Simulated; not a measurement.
# Polarity and tunnelling in Mg/AlN/TaN

Both polarities of the barrier in Mg/AlN/TaN, relaxed and compared. The lower electrode is Mg hcp(0001), the upper one TaN rock salt(111); the barrier is AlN zinc blende(111) (whole bilayers). In the first transport cell, after relaxation, the nearest pair of electrode and barrier is Mg–N at 2.44 Å, at a slant, at the lower face and Ta–Al at 3.14 Å, at a slant, at the upper one. All share a net of side 3.151 Å, which strains the lower electrode by -1.2 %, the upper one by +0.8 % and the barrier by +1.3 %, against typed lattice constants near PBE's. The first steps treat the bulk electrodes alone.

Main program and level: unnamed code; PBE DFT, plane waves, PAW files, in the first sound run; inputs show where later runs differ.

### Step 1. Set-up

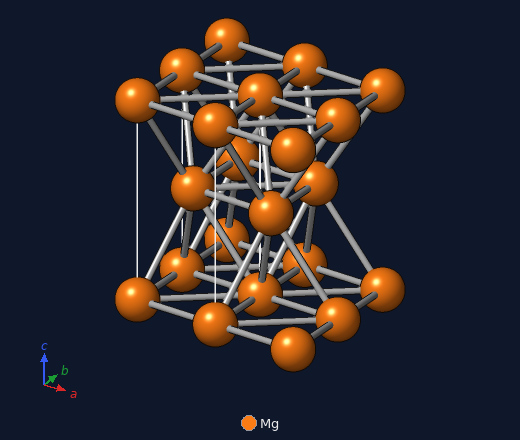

The starting structure, seen slightly off an axis (magnesium orange). 2×2×1 cells are drawn. Some periodic images of atoms are drawn too.

Structure file:

```cif
data_structure
_symmetry_space_group_name_H-M 'P 1'
_symmetry_Int_Tables_number 1
_cell_length_a 3.1510
_cell_length_b 3.1510
_cell_length_c 5.2344
_cell_angle_alpha 90.000
_cell_angle_beta 90.000
_cell_angle_gamma 120.000
_cell_volume 45.01
loop_
_atom_site_label
_atom_site_type_symbol
_atom_site_fract_x
_atom_site_fract_y
_atom_site_fract_z
_atom_site_occupancy
Mg1 Mg 0.00000 0.00000 0.00000 1
Mg2 Mg 0.33333 0.66667 0.50000 1
```

### Step 2. Layer spacing of the electrode, 2 atoms, electrode Mg hcp(0001)

The electrode is held to the junction's net and relaxed along the normal; its spacing is used for the ideal lead layers.

input.yaml

```yaml
crystal:
  lattice:
    - [3.151, 0.0, 0.0]
    - [-1.5755, 2.7288460473, 0.0]
    - [0.0, 0.0, 5.2344159875]
  atoms:
    - { symbol: Mg, position: [0.0, 0.0, 0.0] }
    - { symbol: Mg, position: [0.3333333333, 0.6666666667, 0.5] }
kpoints:
  mp_grid: { grid: [12, 12, 6] }
scf:
  occupations: { method: fermi_dirac, width: 0.1 }
  max_iter: 150
hamiltonian:
  xc: pbe
relax:
  f_tol: 0.01
  max_steps: 40
  cell: { fix: [a, b, angles] }
```

The run is started by

```sh
dft run input.yaml --threads 4 --pin off --max-ram 10240MiB --backend cpu --events-out ev --progress --plain --runs-dir out
```

Numbers of over 12 decimals in the logs are rounded to 6 here.

The program printed:

```text
Engine: dft, aarch64-unknown-linux-gnu
Pseudopotentials: kind: paw
Pseudopotential: Mg, paw, valence charge 10, recommended cutoff 420 eV (normal), Mg.paw
Functional definition: PBE
  parameter kappa = 0.804
  parameter beta = 0.066725
  exchange = pbe_x(kappa = kappa, mu = beta*pi^2/3)
  correlation = pbe_c(beta = beta)
Crystal: 2 atoms, lattice volume = 45.009 Å³
Basis set: ecut = 420 eV, 881 PW (Γ), exchange–correlation on 48×48×72 points (8 copies of the dense FFT grid, shifted against one another)
Bands: 14, of which v1, the nominal top of the filled ones, is band 10 counted from 1 (9 counted from 0)
Symmetry: 24 space group operations
Space group: P63/mmc (ITA 194), of the structure as read, at distance tolerance 3.6e-5 Å
k-points: 76 of 864
Non-local potential: Mg, projectors of the file, l = 0: 3, l = 1: 2, l = 2: 1
PAW form: soft (Blöchl's): semilocal exchange-correlation on the pseudo side does not see the compensation charge
PAW one-centre angular grid: Mg, 110 points (default); XC on 64 Gauss nodes
Initial density: superposition of atomic densities (neutral atoms: chi_scale 0, normalization atom), corrected by the library's trained network
Initial wavefunctions: pseudopotential atomic-orbital guess
Functional: x = pbe(κ = 0.804, μ = 0.219515), c = pbe(β = 0.066725)
SCF iter   1: F=—  HF=-3847.614386 eV  |F-HF|=—  |Δ(HF+E_count)|=         —  Δρ=7.70e-4  dr2=2.94e-4  ethr=1.77e-3  ⟨swp⟩=5.0  Hψ=5332  notcnv=0
preconditioner: auto → none  [metal: Δε(μ)=0.007 eV  Ē_g=7.008 eV  σ=0.100 eV  W_gap=0.02  n_scr=8 (ndim 8)  ℏωp=11.1 eV  f_vac=0.000  D(μ)=0.86/eV (n_scr^D=2)  sad-step TF]
SCF iter   2: F=—  HF=-3847.614025 eV  |F-HF|=—  |Δ(HF+E_count)|=   3.61e-4  Δρ=4.88e-4  dr2=1.17e-4  ethr=1.47e-6  ⟨swp⟩=2.1  Hψ=2253  notcnv=0
SCF iter   3: F=—  HF=-3847.614041 eV  |F-HF|=—  |Δ(HF+E_count)|=   1.60e-5  Δρ=2.19e-4  dr2=1.16e-5  ethr=5.84e-7  ⟨swp⟩=2.1  Hψ=1837  notcnv=0
SCF iter   4: F=—  HF=-3847.614065 eV  |F-HF|=—  |Δ(HF+E_count)|=   2.41e-5  Δρ=8.72e-5  dr2=1.79e-6  ethr=5.79e-8  ⟨swp⟩=2.7  Hψ=2037  notcnv=0
iter 5 did not close the SCF: its close was put off for the readings that it lacked (scf_convergence_deferred on its scf_iter line)
SCF iter   5: F=-3847.614064 eV  HF=-3847.614064 eV  |F-HF|=7.85e-9  |Δ(HF+E_count)|=   1.40e-6  Δρ=8.87e-6  dr2=1.58e-8  ethr=8.95e-9  ⟨swp⟩=2.0  Hψ=1739  notcnv=0
SCF iter   6: F=-3847.614064 eV  HF=-3847.614064 eV  |F-HF|=2.49e-9  |Δ(HF+E_count)|=  1.60e-10  Δρ=3.22e-6  dr2=2.17e-9  ethr=7.88e-11  ⟨swp⟩=2.0  Hψ=3344  notcnv=0
SCF 1 converged in 6 iterations: F = -3847.614064 eV  dr2 = 2.17e-9
  greatest PAW one-centre occupation: 1.000 electrons in one spin orbital (limit 2), on the Mg atom at site 1 (counted from 0), in its partial waves of l = 0
relax step   1: F+E_penalty+E_count = -3847.61406400 eV  Δ(F+E_penalty+E_count) = +0.000e0 eV  max|allowed force component| = 4.626e-17 eV/Å  Δτ_max = 0.0000 Å  P = +0.793 GPa  Ω = 45.009 Å³  fix = [a, b, alpha, beta, gamma]  reactions: a +1.537, b +1.537 GPa  (6 SCF iters, dr2 threshold 1.00e-7 eV, accepted)
Crystal: 2 atoms, lattice volume = 44.714 Å³
Initial density: handed on by an earlier stage of this run
Initial wavefunctions: those handed on with the density
iter 1 solved again at ethr=3.79e-8 eV; its pass at ethr=3.10e-3 eV (dr2=7.59e-6 eV) is discarded
SCF iter   1: F=—  HF=-3847.614848 eV  |F-HF|=—  |Δ(HF+E_count)|=         —  Δρ=1.14e-4  dr2=8.08e-6  ethr=3.79e-8  ⟨swp⟩=3.1  Hψ=7978  notcnv=0
preconditioner: auto → none  [metal: Δε(μ)=0.018 eV  Ē_g=7.033 eV  σ=0.100 eV  W_gap=0.04  n_scr=8 (ndim 8)  ℏωp=11.1 eV  f_vac=0.000  D(μ)=0.83/eV (n_scr^D=2)]
SCF iter   2: F=—  HF=-3847.614864 eV  |F-HF|=—  |Δ(HF+E_count)|=   1.55e-5  Δρ=5.19e-5  dr2=1.62e-6  ethr=3.79e-8  ⟨swp⟩=1.0  Hψ=1064  notcnv=0
SCF iter   3: F=-3847.614863 eV  HF=-3847.614863 eV  |F-HF|=4.87e-10  |Δ(HF+E_count)|=   1.20e-6  Δρ=2.26e-6  dr2=2.07e-9  ethr=1.00e-9  ⟨swp⟩=3.6  Hψ=4120  notcnv=0
SCF 2 converged in 3 iterations: F = -3847.614863 eV  dr2 = 2.07e-9
relax step   2: F+E_penalty+E_count = -3847.61486257 eV  Δ(F+E_penalty+E_count) = -7.986e-4 eV  max|allowed force component| = 3.701e-17 eV/Å  Δτ_max = 0.0000 Å  P = +1.037 GPa  Ω = 44.714 Å³  energy of the carried Pulay correction = +6.094e-6 eV  fix = [a, b, alpha, beta, gamma]  reactions: a +1.634, b +1.634 GPa  (3 SCF iters, dr2 threshold 2.00e-7 eV, accepted)
Crystal: 2 atoms, lattice volume = 44.628 Å³
iter 1 solved again at ethr=3.03e-9 eV; its pass at ethr=3.10e-3 eV (dr2=6.05e-7 eV) is discarded
SCF iter   1: F=—  HF=-3847.614889 eV  |F-HF|=—  |Δ(HF+E_count)|=         —  Δρ=3.21e-5  dr2=6.07e-7  ethr=3.03e-9  ⟨swp⟩=3.1  Hψ=8008  notcnv=0
preconditioner: auto → none  [metal: Δε(μ)=0.021 eV  Ē_g=7.040 eV  σ=0.100 eV  W_gap=0.05  n_scr=8 (ndim 8)  ℏωp=11.1 eV  f_vac=0.000  D(μ)=0.83/eV (n_scr^D=2)]
SCF iter   2: F=—  HF=-3847.614905 eV  |F-HF|=—  |Δ(HF+E_count)|=   1.60e-5  Δρ=1.49e-5  dr2=1.27e-7  ethr=3.03e-9  ⟨swp⟩=1.4  Hψ=1118  notcnv=0
SCF iter   3: F=-3847.614905 eV  HF=-3847.614905 eV  |F-HF|=4.87e-11  |Δ(HF+E_count)|=   1.12e-7  Δρ=8.89e-7  dr2=3.35e-10  ethr=3.13e-10  ⟨swp⟩=4.1  Hψ=3103  notcnv=0
SCF 3 converged in 3 iterations: F = -3847.614905 eV  dr2 = 3.35e-10
relax step   3: F+E_penalty+E_count = -3847.61490498 eV  Δ(F+E_penalty+E_count) = -4.241e-5 eV  max|allowed force component| = 7.286e-17 eV/Å  Δτ_max = 0.0000 Å  P = +1.111 GPa  Ω = 44.628 Å³  energy of the carried Pulay correction = +7.896e-6 eV  fix = [a, b, alpha, beta, gamma]  reactions: a +1.663, b +1.663 GPa  (3 SCF iters, dr2 threshold 6.27e-8 eV, accepted)
Initial wavefunctions: pseudopotential atomic-orbital guess (no wavefunctions were taken with the density)
iter 1 solved again at ethr=2.86e-8 eV; its pass at ethr=3.10e-3 eV (dr2=5.72e-6 eV) is discarded
SCF iter   1: F=—  HF=-3847.614880 eV  |F-HF|=—  |Δ(HF+E_count)|=         —  Δρ=2.83e-6  dr2=1.25e-9  ethr=2.86e-8  ⟨swp⟩=3.5  Hψ=8396  notcnv=0
SCF iter   2: F=—  HF=-3847.614897 eV  |F-HF|=—  |Δ(HF+E_count)|=   1.65e-5  Δρ=1.63e-6  dr2=1.89e-10  ethr=6.27e-12  ⟨swp⟩=2.8  Hψ=2204  notcnv=0
SCF iter   3: F=—  HF=-3847.614897 eV  |F-HF|=—  |Δ(HF+E_count)|=  2.93e-10  Δρ=5.93e-7  dr2=2.54e-11  ethr=1.00e-12  ⟨swp⟩=2.0  Hψ=1683  notcnv=0
SCF iter   4: F=-3847.614897 eV  HF=-3847.614897 eV  |F-HF|=3.18e-12  |Δ(HF+E_count)|=  7.82e-11  Δρ=8.48e-8  dr2=5.06e-13  ethr=1.00e-12  ⟨swp⟩=5.0  Hψ=3879  notcnv=0
SCF 4 converged in 4 iterations: F = -3847.614897 eV  dr2 = 5.06e-13
relax step   4: F+E_penalty+E_count = -3847.61489657 eV  Δ(F+E_penalty+E_count) = +8.409e-6 eV  max|allowed force component| = 7.286e-17 eV/Å  Δτ_max = 0.0000 Å  P = +1.112 GPa  Ω = 44.628 Å³  fix = [a, b, alpha, beta, gamma]  reactions: a +1.663, b +1.663 GPa  stress off target by 8.79e-3 GPa on what of the cell is left free  SCF on the basis re-selected at this cell (its energy is not comparable with the rows above)  (4 SCF iters)
basis re-selected at this cell: Δ(F+E_penalty+E_count) = +8.409e-6 eV, ΔP = +0.000 GPa vs the last step (what re-selecting the basis moved, of the pressure what is left beyond the Pulay correction that the steps carried, after the strain that the cell walked since its last selection, with what the two solves' SCF thresholds leave and, on support functions, any second-order correction that the steps lacked; it is no m [...]
SCF converged after 4 iterations
Free energy (F): -3847.614897 eV
Harris-Foulkes:  -3847.614897 eV  (|F-HF|=3.18e-12)
Internal energy: -3847.588079 eV  (E = F + TS)
E sigma→0 (E₀):  -3847.601488 eV
Entropy (-TS):   -0.026818 eV (-13.409 meV/atom)
Fermi energy:    5.871125 eV
--- Per-component energies (eV) ---
  E_band       = -709.690871
  E_kinetic    = 150.049953
  E_local      = -3218.379884  (includes V_loc(G=0)·N_el)
  E_nonlocal   = 191.374238
  E_hartree    = 1148.541699
  E_xc         = -57.057354
  E_vxc        = -73.615828  (∫ρ·V_xc dr)
  E_paw        = -584.891476  (= ΣΔE_a)
  E_vpaw       = -56.202757  (= ΣTr[D̂ρ^β])
  E_aug_tail   = -0.000006  (compensation charges beyond the density's cutoff)
  E_ewald      = -1477.225250
  E_smearing   = -0.026818  (= −TS)
  E_closure    = 0.000000  (closes the sum)
  Σ components = -3847.614897   (vs F -3847.614897, Δ=0.00e0)
--- Forces (eV/Å), atoms counted from 1 ---
  atom   1  Mg     0.00000000    -0.00000000     0.00000000
  atom   2  Mg    -0.00000000     0.00000000    -0.00000000
  max |Σ_I F_I| component: 4.63e-18 eV/Å
--- Stress (GPa, compression-positive) ---
        1.662903      -0.000000       0.000000
        0.000000       1.662903      -0.000000
        0.000000      -0.000000       0.008794
  P = ⅓ Tr σ = 1.1115 GPa (11.115 kbar)
--- Relaxed structure (3 steps of the walk, 3 accepted, 1 SCFs on fresh bases) ---
  F+E_penalty+E_count = -3847.61489657 eV   max|allowed force component| = 7.286e-17 eV/Å   (the final SCF, on the basis selected at the relaxed cell)
  cell:  # Å, volume = 44.6276 Å³
    - [3.151000, 0, 0]
    - [-1.575500, 2.728846, 0]
    - [0, 0, 5.190108]
  atoms:
    - { symbol: Mg, position: [9.251858539620032e-18, -5.0885221963063393e-17, 0] }
    - { symbol: Mg, position: [0.333333, 0.666667, 0.500000] }
```

Elapsed: 2 s, on 4 threads of Arm Neoverse V1, shared host; peak memory 0.33 GiB.

The steps of the relaxation:

```csv
step,energy less that of the first step (eV),largest force component (eV/Å),pressure (GPa),volume (Å³)
1,0.0000,0.0000,0.79,45.01
2,-0.0008,0.0000,1.04,44.71
3,-0.0008,0.0000,1.11,44.63
4*,-0.0008,0.0000,1.11,44.63
```

Relaxation steps marked * repeat the geometry before them on a plane-wave basis chosen anew for their cell, so energy and pressure can jump there.

The run keeps the 24 symmetry operations that it works with, so distortions that break them were not tested.

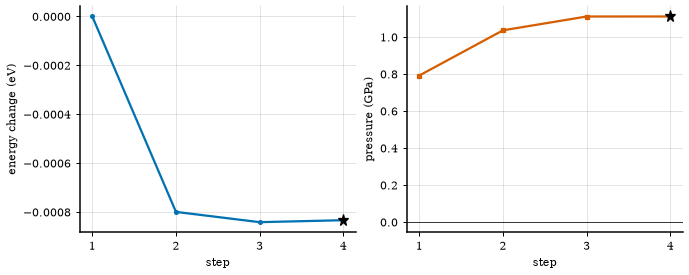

Energy and pressure along the relaxation. Stars mark steps on a basis chosen anew.

```csv
"conventional cell, symmetrised",before,after,change
a (Å),3.151,3.151,-0.0 %
b (Å),3.151,3.151,-0.0 %
c (Å),5.234,5.190,-0.8 %
volume (Å³/atom),22.50,22.31,-0.8 %
```

Final coordinates:

```xyz
2
Lattice="3.1510 0.0000 0.0000 -1.5755 2.7288 0.0000 0.0000 0.0000 5.1901" Properties=species:S:1:pos:R:3 pbc="T T T"
Mg    0.0000    0.0000    0.0000
Mg    0.0000    1.8192    2.5951
```

This step gave:

| Item | Value |
| --- | --- |
| free energy | -3847.6149 eV |
| Fermi energy | 5.871 eV |
| pressure | 1.112 GPa |

The cell shrank by 0.8 % in volume.

[end of part 1 of 7]

[Logs are printed without paths, hosts, clocks, repeated set-up lines and the standing remarks that a program may print on its own settings, such as how far it seeks lower states.]

[Hosts, paths, dates, database ids (printed as entryN), source tags and the programs' standing remarks are cut or masked in the printed files.]
